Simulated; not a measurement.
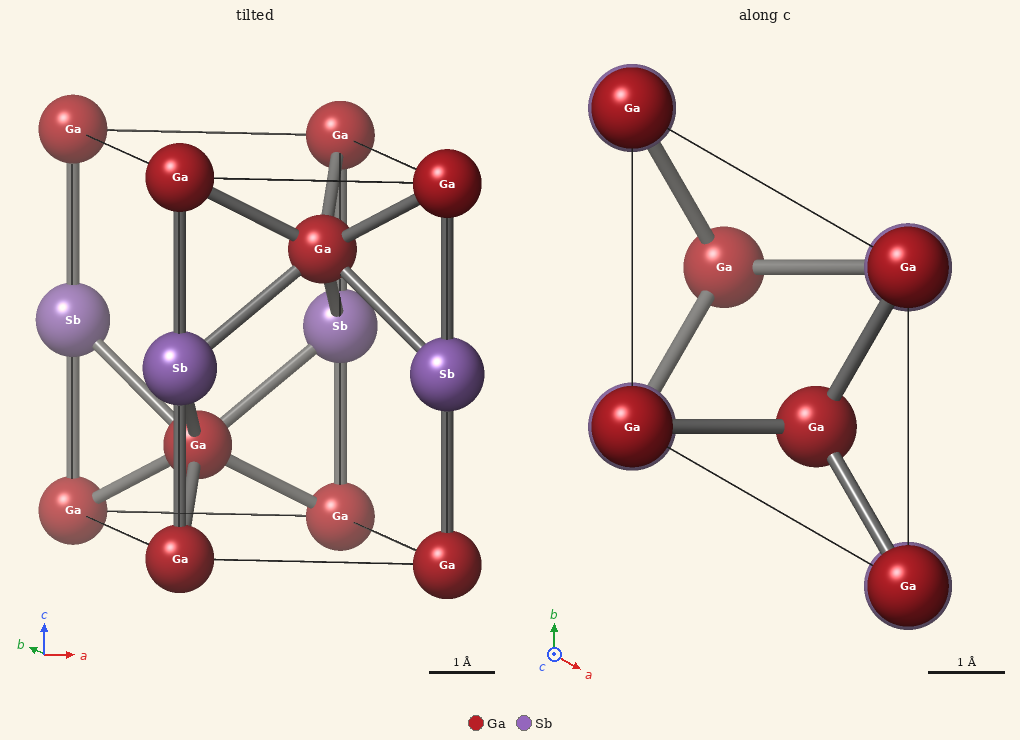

This ball-and-stick model is shown slightly off an axis and along the c axis. Lines trace the edges of the conventional unit cell. Cell: a = 4.20 Å, b = 4.20 Å, c = 6.07 Å, α = 90.00°, β = 90.00°, γ = 120.00°.

The model was built from a random cell made by a generator, so it need not be a real form of the compound. Earlier steps of the study, as a rule a relaxation of our own, may have changed the cell and positions, so they can lie some per cent off the listed ones. An electronic-structure calculation with the program was run on it.

### Describe the crystal.

The material is Ga₃Sb. It is primitive hexagonal, space group P-3m1 (No. 164). Atoms per cell: 4 (3 Ga, 1 Sb). Sb bonds to eight Ga at about 3.0 Å. Ga takes two kinds of site: 2d with three Ga and three Sb in a distorted trigonal prismatic arrangement (about 2.8 Å to Ga, 3.0 Å to Sb); 1a with six Ga and two Sb in a distorted cubic arrangement (about 2.8 Å to Ga, 3.0 Å to Sb). The bonds build a three-dimensional framework.

Level of theory: DFT PBE, scalar-relativistic, plane waves, PAW. Settings were an energy cutoff of 420 eV, a 12×12×8 sampling of the Brillouin zone, Gaussian smearing of 0.1 eV, no spin polarisation.

### What is the band gap, if any?

No gap: in this calculation bands cross the Fermi level.

### What are the atomic charges by Bader's partition?

Ga -0.01 to +0.12 e; Sb -0.24 e.

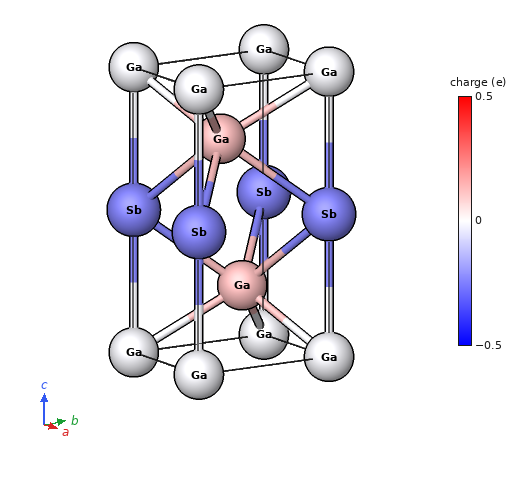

The atoms coloured by those charges. The run's cell of 4 atoms is drawn.

### Has the structure come to rest?

Yes. All forces vanish to within 0.01 eV/Å. The pressure is 0.0 GPa, close to zero.

Cost: the PBE single point behind this (4 atoms in its input) took 1.8 min of wall time on one thread of Arm Neoverse V1, with a peak memory of 0.73 GiB. Command: `dft run input.yaml --threads 1 --pin off --max-ram 2560MiB --backend cpu --events-out ev --progress --plain --runs-dir out`. The host was shared, so the time is rough. The program was a development build.
